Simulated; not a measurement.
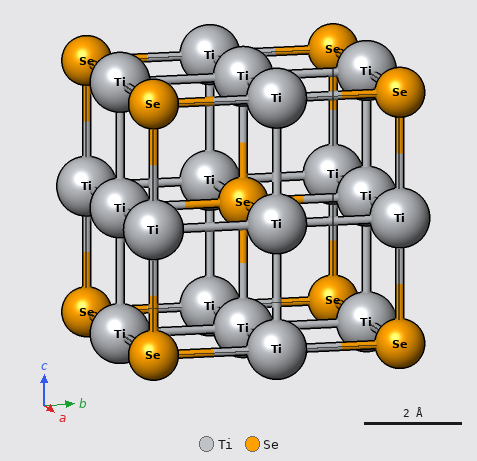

Ball-and-stick drawing of the structure, looking slightly off an axis. The conventional unit cell is outlined; an atom on or near a face, edge or corner is repeated at each equivalent position. Cell: a = 5.29 Å, b = 5.29 Å, c = 5.29 Å, α = 90.00°, β = 90.00°, γ = 90.00°.

The cell started as a random cell made by a generator, so it need not be a real form of the compound. Earlier steps of the study may have refined or changed the cell and positions. A calculation with the program used it as input.

Describe the arrangement of the atoms.

Chemical formula Ti$_{3}$Se. It takes space group Im-3m (No. 229) on a body-centred cubic lattice. Content of the cell: 6 Ti, 2 Se (Z = 2). Around each Ti lie four Ti and two Se in an octahedral arrangement (about 2.6 Å to Ti, 2.6 Å to Se). Around each Se lie six Ti in an octahedral arrangement at about 2.6 Å. The bonds build a three-dimensional framework.

Setup: DFT PBE, scalar-relativistic, plane waves, PAW; wavefunction cutoff 420 eV, k-points about 0.14 Å⁻¹ apart, Gaussian smearing of 0.1 eV, no spin polarisation.

Metal or not?

No gap: in this calculation bands cross the Fermi level.

List the Bader charges.

Ti +0.48 e; Se -1.45 e.

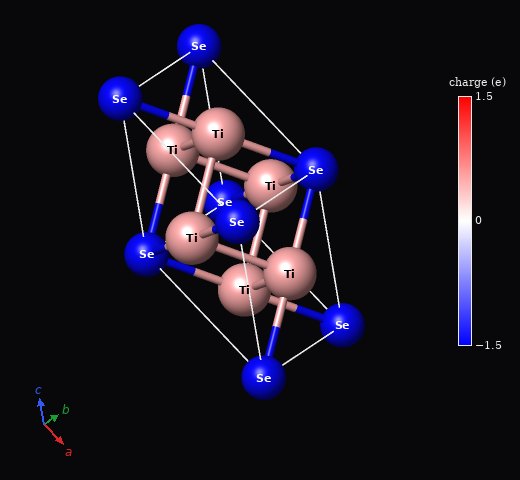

The atoms coloured by those charges. The run's cell of 4 atoms is drawn, so axes and origin can differ from the first picture.

Is this the optimised geometry for these settings?

Yes. All forces vanish to within 0.01 eV/Å. The pressure is 0.0 GPa, close to zero.

Cost: the PBE single point behind this (4 atoms in its input) took 1.7 min on one thread of Intel Xeon Platinum 8259CL (Skylake/Cascade Lake), with a peak memory of 0.54 GiB. The command was `dft run input.yaml --threads 1 --pin off --max-ram 2560MiB --backend cpu --events-out ev --progress --plain --runs-dir out`. The host was shared, and the program was a development build.
